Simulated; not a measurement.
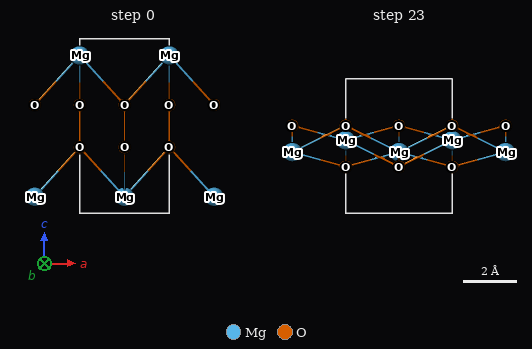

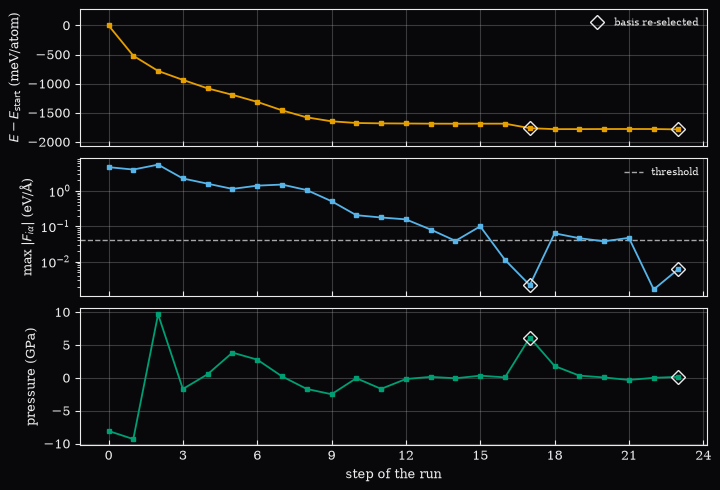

First and last geometry of a relaxation of solid MgO2 (a generated structure, set up in P4/nmm) (coarse preliminary run), with the history of the run. Style: ball-and-stick. Shown: the cell of the calculation, along the b axis.

Method: DFT PBE, scalar-relativistic, plane waves, PAW. Settings: plane-wave cutoff 420 eV; k-point mesh 6 × 6 × 4; occupations gaussian; smearing width 0.1 eV; no spin polarisation; cell and atoms relaxed; force threshold 0.04 eV/Å; at most 70 steps.

What do the curves and the structures tell?

It converged. Over 21 accepted moves (23 points after the start) the energy falls by 1785 meV per atom. Largest force component: 4.7 eV/Å at the start, 0.0062 eV/Å at the end. Pressure: −8.07 GPa at the start and 0.15 GPa at the end. The SCF was repeated twice at an unchanged geometry on a basis and grid sized afresh for the cell, which shifted the energy by 77.3 meV per atom at most. The largest moves relative to the cell, 1.84 Å, are those of Mg atoms. By element the largest moves are Mg 1.84 Å, O 0.16 Å. Cell: a = b 3.407 → 4.052 Å (+18.9 %), c 6.636 → 5.110 Å (−23.0 %). Volume +8.9 %. Near-neighbour distances that change, for instance: Mg–Mg 2.722 → 5.469 Å, Mg–O 3.885 → 2.262 Å, Mg–O 2.535 → 2.101 Å, O–O 1.614 → 1.561 Å. Among the angles between lasting bonds that change: Mg–O–Mg 84.4° → 149.4°, O–Mg–O 84.4° → 149.4°, Mg–O–O 137.8° → 74.7°. The space group stays P4/nmm (No. 129). Cost: 4.7 min on 1 thread of Intel(R) Xeon(R) Processor @ 2.50GHz (Skylake/Cascade Lake), on a shared host, peak memory 0.38 GiB.

```csv
step,"E − E(0), meV/atom","largest force component, eV/Å","pressure, GPa","volume, Å³/atom",note
0,0.00,4.7198,-8.07,12.839,
1,-521.07,4.0335,-9.31,12.976,
2,-781.88,5.5578,9.66,12.444,
3,-935.33,2.2601,-1.70,13.581,
4,-1080.76,1.6075,0.55,13.210,
5,-1191.69,1.1458,3.84,13.191,
6,-1312.78,1.4164,2.77,13.662,
7,-1457.75,1.5194,0.22,13.864,
8,-1578.44,1.0620,-1.69,13.578,
9,-1645.91,0.5146,-2.49,12.916,
10,-1675.20,0.2071,-0.06,11.976,
11,-1681.24,0.1784,-1.68,11.650,
12,-1683.61,0.1579,-0.18,11.624,
13,-1686.48,0.0814,0.15,11.956,
14,-1687.25,0.0390,-0.06,12.342,
15,-1686.72,0.1002,0.33,12.798,
16,-1686.36,0.0113,0.07,12.944,
17,-1763.64,0.0022,6.13,12.944,"same geometry, new basis"
18,-1780.59,0.0637,1.80,12.822,
19,-1779.93,0.0464,0.34,13.668,
20,-1778.85,0.0379,0.06,13.903,
21,-1778.01,0.0474,-0.32,14.070,
22,-1778.66,0.0017,0.00,13.982,
23,-1784.85,0.0062,0.15,13.982,"same geometry, new basis"
```

Limits of the set-up: without a dispersion correction the spacing of layers or molecules that only dispersion holds together is unreliable.
